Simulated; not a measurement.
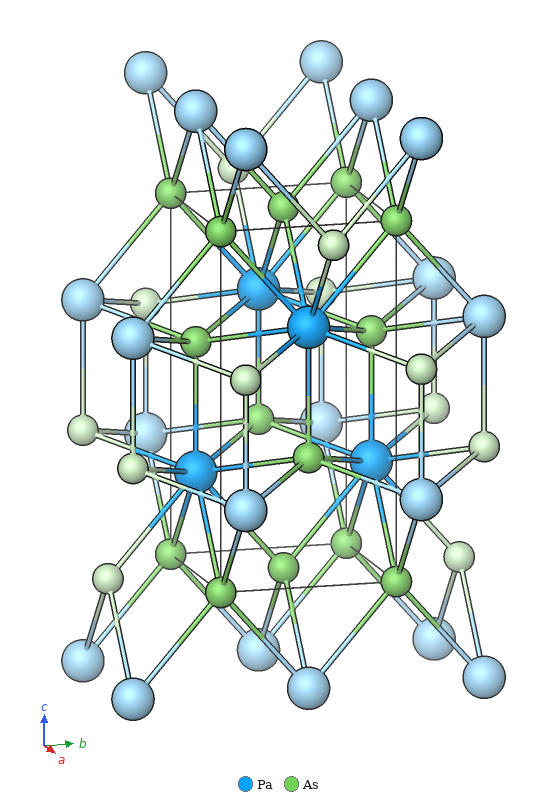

The figure gives a ball-and-stick picture of the atoms, viewed slightly off an axis. The conventional unit cell is outlined; an atom on or near a face, edge or corner is repeated at each equivalent position. Bonded neighbours in the next cells are drawn too, in fainter colours.

PaAs$_{2}$, space group P4/nmm (No. 129), a = 4.019 Å, b = 4.019 Å, c = 8.142 Å, α = 90.00°, β = 90.00°, γ = 90.00°. The cell started as a structure type known for this compound. Earlier steps of the study may have refined or changed the cell and positions. An electronic-structure calculation with the program was run on it.

This one geometry was computed with an electronic-structure code (DFT, plane waves, PAW) at four levels of theory: PBEsol, PBE with spin-orbit coupling, r2SCAN and LDA.

Which level gives the highest pressure at this volume, and what does that say about its equilibrium volume?

Answer. Highest: PBE with spin-orbit coupling (0.1 GPa), which points to the largest equilibrium volume. Lowest, with the smallest volume: LDA (-6.3 GPa). Levels within 0.5 GPa of each other can't be told apart.

How does the band gap change with the level of theory?

Answer. All levels give a metal.

Collect the results in a table.

Answer.
| level | cutoff (eV) | k-mesh of the run's cell | gap (eV) | pressure (GPa) | absolute moment (μB/atom) |
| --- | --- | --- | --- | --- | --- |
| PBEsol | 420 | 8×8×4 | metal | -4.4 | 0.00 |
| PBE with spin-orbit coupling | 420 | 8×8×4 | metal | 0.1 | 0.00 |
| r2SCAN | 500 | 8×8×4 | metal | -0.5 | 0.00 |
| LDA | 420 | 8×8×4 | metal | -6.3 | 0.00 |

Gaps are taken on the k-mesh or band path of each run.

Wall times with 6 atoms in the input: PBEsol single point, 20 s; LDA single point, 21 s; r2SCAN single point, 67 s; PBE single point with spin-orbit coupling, 4 min. They ran on 4 threads of Arm Neoverse V2. Launch command: `dft run input.yaml --threads 4 --pin off --max-ram 8192MiB --backend cpu --events-out ev --progress --plain --runs-dir out`. The times give a sense of scale, and aren't a controlled comparison. The hosts were shared, and the program was a development build.
